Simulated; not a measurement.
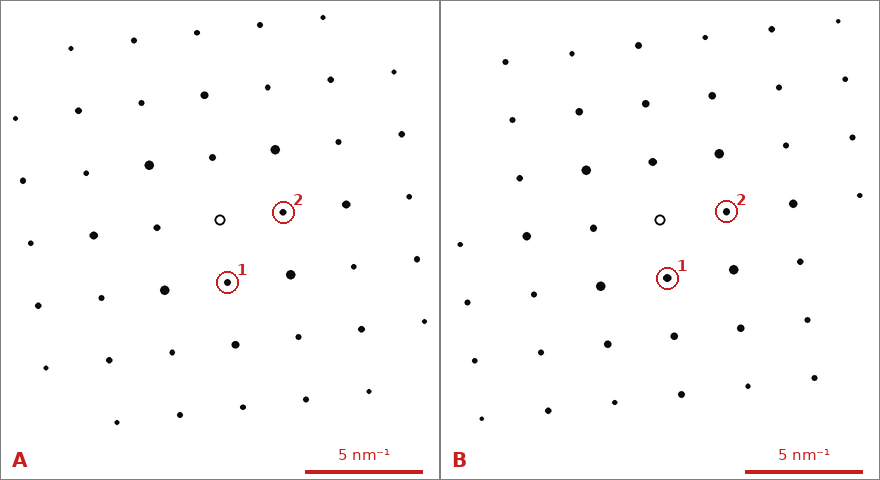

Kinematic electron diffraction patterns (300 kV, B = 0.5 Å², same scale) along [101] of the run's own cell, for the start and the end of one relaxation of PbS with DFT, PAW plane waves, pbe. k mesh 6×6×6. The start is a generated model structure, and the relaxation ends in the nearest stationary point of its symmetry, not necessarily the ground state. Spot 1 is -1 1 1 and spot 2 is -1 -1 1 in both.

Start structure:

```yaml
crystal:
  lattice:
    - [-3.97369, 3.97369, 3.46831]
    - [3.97369, -3.97369, 3.46831]
    - [3.97369, 3.97369, -3.46831]
  atoms:
    - { symbol: Pb, position: [0.25000, 0.25000, 0.00000] }
    - { symbol: Pb, position: [0.75000, 0.75000, 0.00000] }
    - { symbol: Pb, position: [0.75000, 0.25000, 0.50000] }
    - { symbol: Pb, position: [0.25000, 0.75000, 0.50000] }
    - { symbol: S, position: [0.67900, 0.17900, 0.85800] }
    - { symbol: S, position: [0.17900, 0.32100, 0.50000] }
    - { symbol: S, position: [0.32100, 0.82100, 0.14200] }
    - { symbol: S, position: [0.82100, 0.67900, 0.50000] }
```

**Which pattern belongs to the start structure, and which to the relaxed one?**

B is the start: its cell gives d(1) = 3.974 Å, d(2) = 3.468 Å and an angle of 90.0°. A is the relaxed structure, with d(1) = 3.701 Å (-6.9 %), d(2) = 3.660 Å (+5.5 %) and 90.0°.

**Name reflections whose intensity changes strongly on relaxation.**

1 -3 -1 goes from 37 to 14 % of the strongest spot; 1 -1 -1 goes from 57 to 31 % of the strongest spot.

**What did the relaxation do to the structure and the energy?**

The volume changed by -8.5 % to 25.07 Å³ an atom; with the mean shift removed, the atoms moved by up to 0.42 Å relative to the cell; the space group stayed I4/mcm (No. 140); the free energy fell by 190 meV an atom. Relaxed cell: a = 6.387 Å, b = 6.387 Å, c = 6.387 Å, α = 109.17°, β = 109.17°, γ = 110.08°.

Cost: the run behind this (8 atoms in its input) needed 76 s of wall time on 2 threads of Arm Neoverse V2. Command: `dft run input.yaml --threads 2 --pin off --max-ram 3584MiB --backend cpu --events-out ev --progress --plain --runs-dir out`. The host was shared, so the time is rough. The program was a development build.
